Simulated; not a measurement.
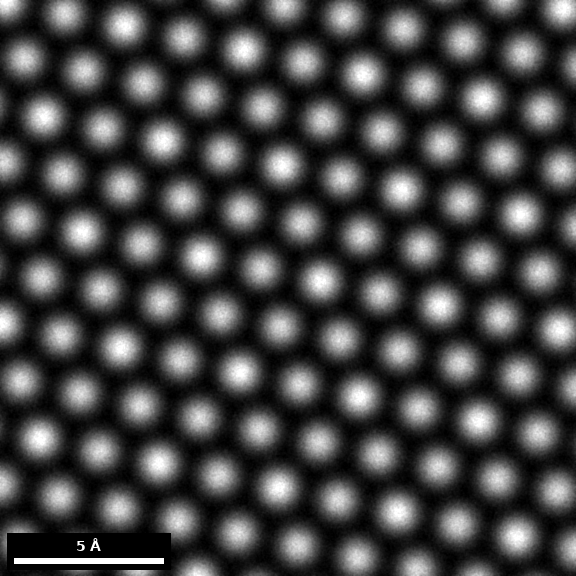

Z-contrast image of ThPb$_{3}$ (Pm-3m, No. 221) along [111]. Simulation: incoherent imaging, intensity Z^1.7 per atom, probe width 1.07 Å, thin sample. Shot noise was added. Structure: a calculation's starting geometry.

> What can be read from this image?

The columns repeat on a hexagonal net with a repeat of 4.08 Å (plane group p6mm). The brightest columns hold 1 Th per repeat; in falling brightness follow 1 Pb (about 85 %). Brightness is counted from the darkest point of the image. The shortest distance between visible columns is 2.04 Å in projection. Along the beam the structure repeats every 8.65 Å (by the cell; the image doesn't show it).

```
column  atoms along the beam per repeat  peak brightness
    Th                             1 Th            100 %
    Pb                             1 Pb             85 %
```

The PBE single point behind this (4 atoms in its input) took 1.3 s on 8 threads (processor not recorded). Launch command: `dft run input.yaml --threads 8 --pin off --max-ram 12288MiB --backend cpu --events-out ev --progress --plain --runs-dir out`. The program was a development build.
